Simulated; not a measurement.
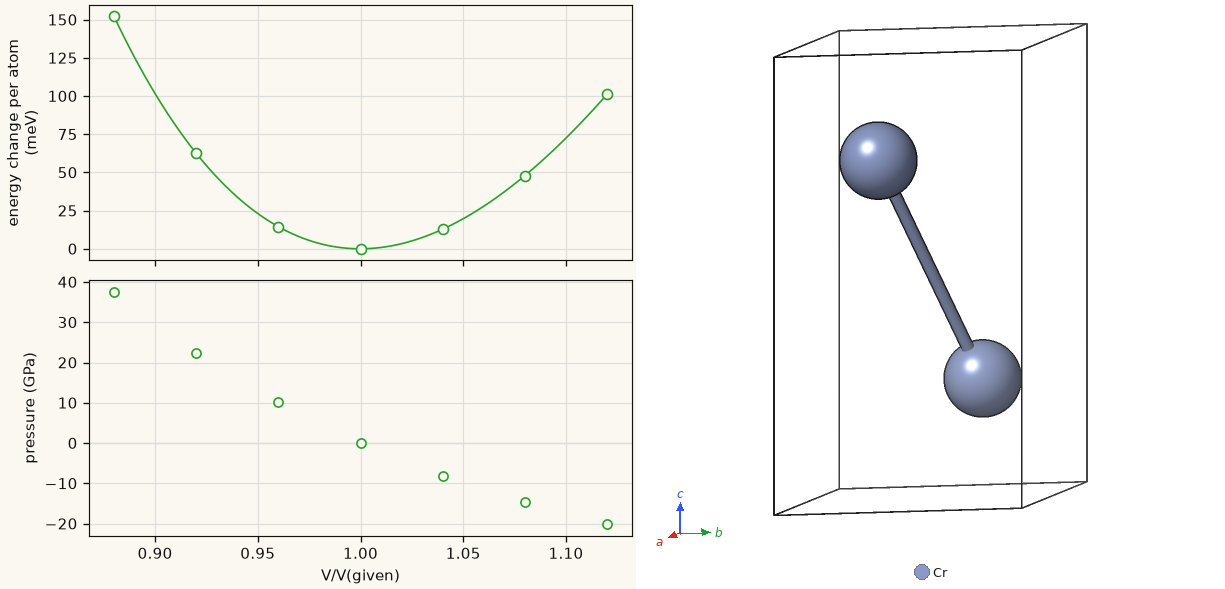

Caption: Energy change per atom and pressure against V/V(given) for Cr, space group P6_3/mmc (No. 194). The conventional cell is drawn beside the plot.

V(given) is 12.10 Å³/atom.

A third-order Birch–Murnaghan fit gives V0 = 12.10 Å³/atom, B0 = 225 GPa and B′ = 4.2. The energy change per atom is 152 meV at V/V(given) 0.88 and 101 meV at 1.12; the lowest computed point is at V/V(given) 1.00 (0 meV), and no other minimum shows. The pressure falls from 37.59 GPa at V/V(given) 0.88 to −20.10 GPa at 1.12, and changes sign near 1.00.

Computed with an electronic-structure code: plane-wave DFT, scalar-relativistic PAW made under PBE with cores redone for the functional, no dispersion; the given relaxed cell is scaled uniformly, energy at zero smearing counts from the unscaled cell, pressure at the given Fermi-Dirac smearing is positive in compression. Level: revPBE, spin-polarised. The state reached is without moments.

- wave cutoff: 420 eV
- smearing width: 0.05 eV
- k mesh: 16×16×8

Cell as given: a = 2.498 Å, b = 2.498 Å, c = 4.479 Å, α = 90.00°, β = 90.00°, γ = 120.00°; 2 atoms.

Caveats: search for a lower magnetic state is off.

Cost: 7 timed runs behind this (revPBE equation of state; inputs of 2 atoms) needed 6.7 to 9.9 s of wall time each (median 8.2 s), on 2 threads of Arm Neoverse V2. The hosts were shared with other jobs. The program was a development build.
